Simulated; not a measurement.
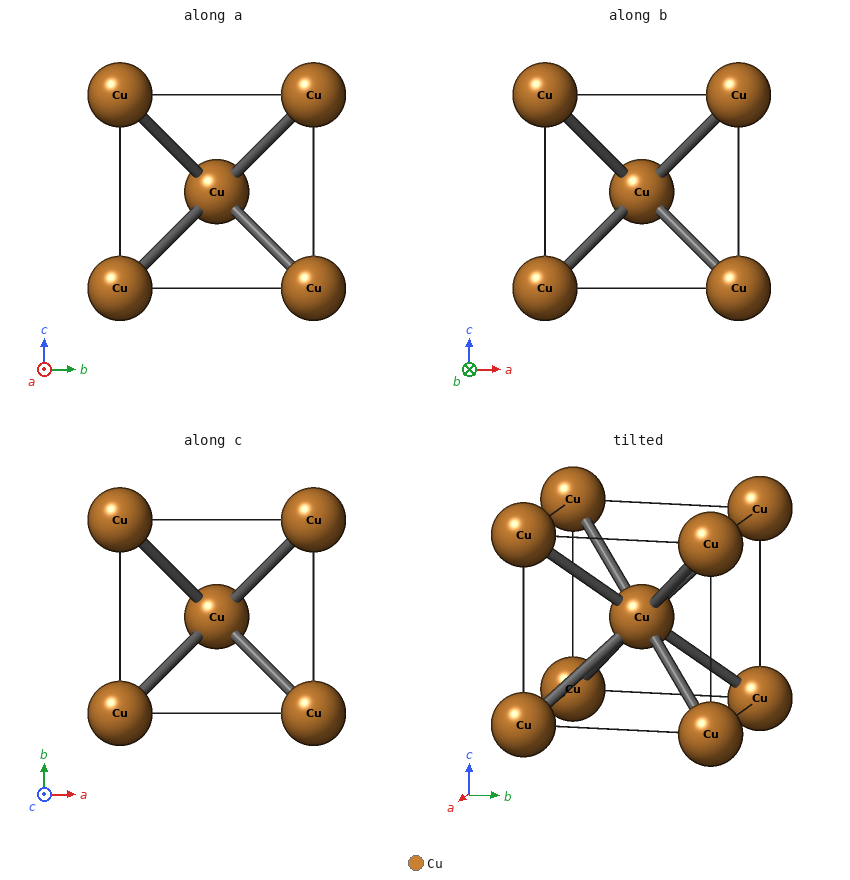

A ball-and-stick picture of a crystal structure, seen along the a axis, along the b axis, along the c axis and slightly off an axis. The conventional unit cell is drawn as a box.

Lattice parameters: a = 2.8317 Å, b = 2.8317 Å, c = 2.8317 Å, α = 90.000°, β = 90.000°, γ = 90.000°.

Express the structure as a CIF in P1 with every atom of the cell.

```cif
data_structure
_symmetry_space_group_name_H-M 'P 1'
_symmetry_Int_Tables_number 1
_cell_length_a 2.8317
_cell_length_b 2.8317
_cell_length_c 2.8317
_cell_angle_alpha 90.000
_cell_angle_beta 90.000
_cell_angle_gamma 90.000
_cell_volume 22.71
loop_
_atom_site_label
_atom_site_type_symbol
_atom_site_fract_x
_atom_site_fract_y
_atom_site_fract_z
_atom_site_occupancy
Cu1 Cu 0.0000 0.0000 0.0000 1
Cu2 Cu 0.5000 0.5000 0.5000 1
```

Origin of the cell: a structure type filled with this element by a generator (whether the element takes this form wasn't checked). Earlier steps of the study may have refined or changed the cell and positions. It was run through an electronic-structure code as a DFT input.

Timing: the PBEsol equation of state behind this took 0.98 s on 2 threads of Intel Xeon 6975P-C (Granite Rapids). The host was shared with other jobs. The program was a development build.
